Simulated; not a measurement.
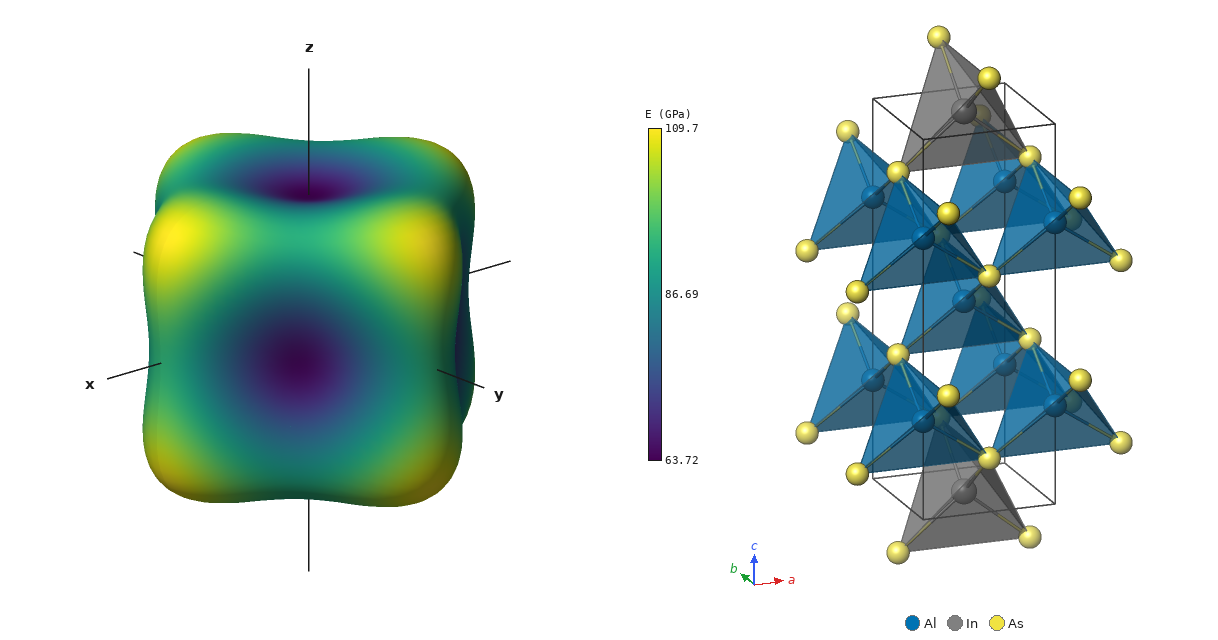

Plotted: Young's modulus as a surface whose radius and colour give its value in each direction for Al₃InAs₄, space group P-4m2 (No. 115) (cell built by us, not taken from a database). The cell is drawn beside the plot.

The given structure:
```yaml
crystal:
  lattice:
    - [4.12505, 0.00000, 0.00000]
    - [0.00000, 4.12505, 0.00000]
    - [0.00000, 0.00000, 11.69439]
  atoms:
    - { symbol: Al, position: [0.00000, 0.00000, 0.74083] }
    - { symbol: Al, position: [0.50000, 0.50000, 0.50000] }
    - { symbol: Al, position: [0.00000, 0.00000, 0.25917] }
    - { symbol: In, position: [0.50000, 0.50000, 0.00000] }
    - { symbol: As, position: [0.50000, 0.00000, 0.62038] }
    - { symbol: As, position: [0.00000, 0.50000, 0.37962] }
    - { symbol: As, position: [0.50000, 0.00000, 0.14073] }
    - { symbol: As, position: [0.00000, 0.50000, 0.85927] }
```

How it was computed, with an electronic-structure code: elastic stress-strain coefficients at zero temperature from small strains of the given cell, Voigt order xx yy zz yz xz xy, Cartesian axes of the cell vectors; plane waves with PAW datasets, Γ-centred k mesh. Level: PBE, no spin polarisation.

wave cutoff 420 eV; k mesh 8×8×4; occupations fixed; ions relaxed; strain amplitude 0.002.

Between which limits does E lie over all directions?

Answer. Over all directions E runs from 64 to 110 GPa, a ratio of 1.72.

What is E along the Cartesian axes and along their diagonal?

Answer. E is 94 GPa along x, 94 GPa along y and 64 GPa along z, and 89 GPa along the body diagonal x + y + z.

Timing: the PBE elastic-constant run behind this (8 atoms in its input) took 9.5 min (wall time) on 4 threads of Intel Xeon Platinum 8375C (Ice Lake), with a peak memory of 1.4 GiB. Command: `dft run input.yaml --threads 4 --pin off --max-ram 8192MiB --backend cpu --events-out ev --progress --plain --runs-dir out`. The host was shared, so the time is rough. The program was a development build.
